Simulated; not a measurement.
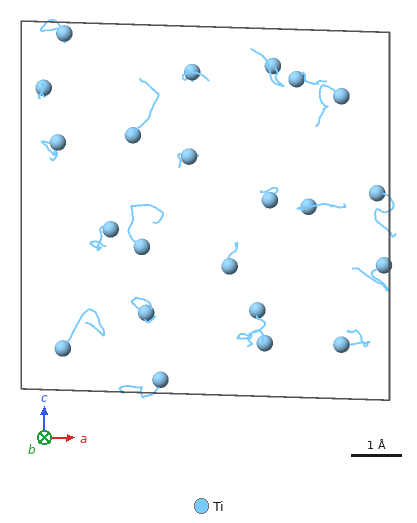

A Born-Oppenheimer molecular dynamics run of an amorphous cell of composition Ti (22 atoms in the cell), 195 fs long. It starts from the last geometry of an earlier run, with fresh velocities. Lines trace each atom's path, in the colour of its element; spheres stand at the starting positions. Seen along the b axis in the simulation cell.

Level of theory: DFT PBE, scalar-relativistic, plane waves, PAW. Settings: plane-wave cutoff 420 eV; k-point mesh 1 × 1 × 1; Fermi-Dirac smearing 0.181 eV; volume 1.04 times that of the reference cell; set temperature 2100 K; time step 3 fs.

Question: Describe the motion.

Answer: Root-mean-square distances from the starting positions over the second half, with the common drift of all atoms taken out: Ti 0.62 Å. Against the typical shortest distance between atoms in the first frame, about 2.4 Å these are large excursions, but over 195 fs one can't yet tell strong vibration from the start of diffusion.

Limits of the set-up: the k-point mesh may be coarse for a cell with partly filled bands; the periodic images lie only 7.3 Å apart, so the values are limited by the cell's size.

The run took 5.3 min on 2 threads of Arm Neoverse V1, on a shared host, peak memory 0.65 GiB.
